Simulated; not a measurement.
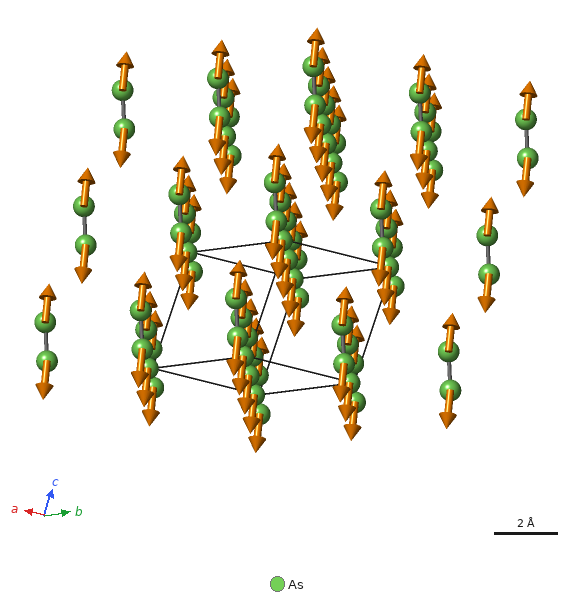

This is a relaxation of solid As (built on the O_12 type) (coarse preliminary run). The starting structure is drawn; orange arrows show the displacements (the part carried along by the change of the cell is left out), at their true length.

A ball-and-stick model of the conventional cell (2 times the calculation's cell), repeated 2 × 2 × 2 with one cell outlined, seen from a free direction. Lengths and directions refer to the drawn axes.

Case: O type (C2/m, No. 12).

All numbers below come from an electronic-structure code, DFT PBE, scalar-relativistic, plane waves, PAW.

Input file:
```yaml
crystal:
  lattice:
    - [2.9655314921, -1.8820669047, 0.0]
    - [2.9655314921, 1.8820669047, 0.0]
    - [-2.157038581, 0.0, 4.1143003431]
  atoms:
    - { symbol: As, position: [0.064, 0.064, 0.153] }
    - { symbol: As, position: [0.936, 0.936, 0.847] }
basis:
  ecutwfc: 420
kpoints:
  mp_grid: { grid: [6, 6, 4] }
hamiltonian:
  xc: pbe
scf:
  occupations: { method: gaussian, width: 0.1 }
  lower_state_search: "off"
output:
  forces: true
  stress: true
  eigenvalues: true
relax:
  adjacent_minimum: "off"
  f_tol: 0.04
  max_steps: 70
  cell: { stress_tol: 0.4 }
```

### What did the optimiser do to the structure, and how much energy did it gain?

The largest moves relative to the cell, 1.33 Å, are those of As1 and As2. As2 goes roughly along [−1 0 −3]. Cell: a 5.931 → 6.265 Å (+5.6 %), b 3.764 → 3.616 Å (−3.9 %), c 4.645 → 6.314 Å (+35.9 %), β 117.7° → 114.6°. Volume +41.6 %. Among the contacts that change: As1–As2 1.263 → 4.388 Å, As1–As2 (another image) 3.639 → 2.506 Å, As1–As2 (another image) 3.493 → 2.506 Å. New near contacts form: As1–As2 (another periodic image) (3.49 → 2.51 Å), As1–As2 (another periodic image) (3.64 → 2.51 Å). Near contacts open: As1–As2 (1.26 → 4.39 Å). The space group stays C2/m (No. 12). Over 31 accepted moves (36 points after the start) the energy falls by 21609 meV per atom. The largest force component goes from 210 to 0.008 eV/Å. Pressure: 314.13 GPa at the start and 0.06 GPa at the end. The line search rejected the trial steps at points 17, 24, 27 of the run, counted from 0. The SCF was repeated twice at an unchanged geometry on a basis and grid sized afresh for the cell, which shifted the energy by 27.9 meV per atom at most.

The PBE cell relaxation behind this (2 atoms in its input) took 57 s on one thread (processor not recorded). The program was a development build.
